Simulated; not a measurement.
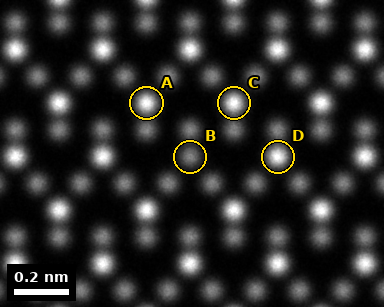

Z-contrast image of Li (Pm-3n, No. 223) along [211]. The image is simulated as a sum over atoms of Z^1.6, blurred by a 0.63 Å probe (no channelling). Shot noise was added.

The sample is 1 repeat (13.5 Å) thick. One point defect was put into the perfect crystal, without relaxing the atoms around it. Brightness is counted from the darkest point of the image. Host structure: the end point of a relaxation with DFT r2SCAN, scalar-relativistic, plane waves, PAW; the starting structure was generated, so it need not be a known form of this composition.

Which ringed column holds the defect, and does it scatter more or less than its equals?

Answer. B; it scatters less. The column holds 2 atoms (Li) through the sample, and one Li atom is missing, so its peak drops to about 50 % of that of its equals.

The r2SCAN cell relaxation behind this (8 atoms in its input) took 23 s (wall time) on one thread (processor not recorded). The program was a development build.
